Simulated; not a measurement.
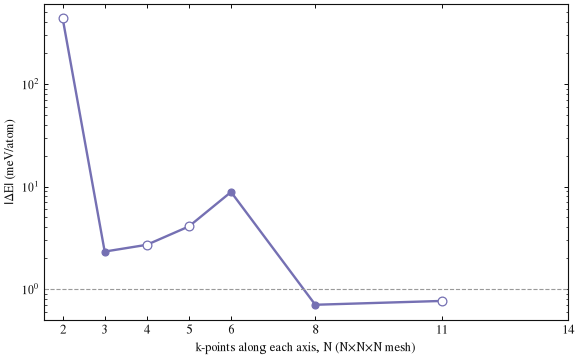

Scan of the k-point mesh.
The run: Eu (Im-3m, 1 atom in the cell), by the program, DFT, r2SCAN, plane waves (500 eV) with PAW, scalar-relativistic; Fermi–Dirac smearing of 0.05 eV, collinear spins.
ΔE is the free energy less its value at the densest setting, 14×14×14.
Dashed lines or grey bands mark the tolerance: 1 meV/atom.
On logarithmic panels, open markers lie below the reference value and filled ones above.

What is enough for the free energy to 1 meV/atom?

Answer. The free energy is within 1 meV/atom of the densest setting's value from 8×8×8 on. It is off by 440 meV/atom at 2×2×2, 2.7 meV/atom at 4×4×4 and 8.8 meV/atom at 6×6×6.

Cost: 8 timed runs behind this took 3.1 to 21 s of wall time each (median 5.4 s), on 2 threads of Arm Neoverse V2. The hosts were shared, so the times are rough. The program was a development build.
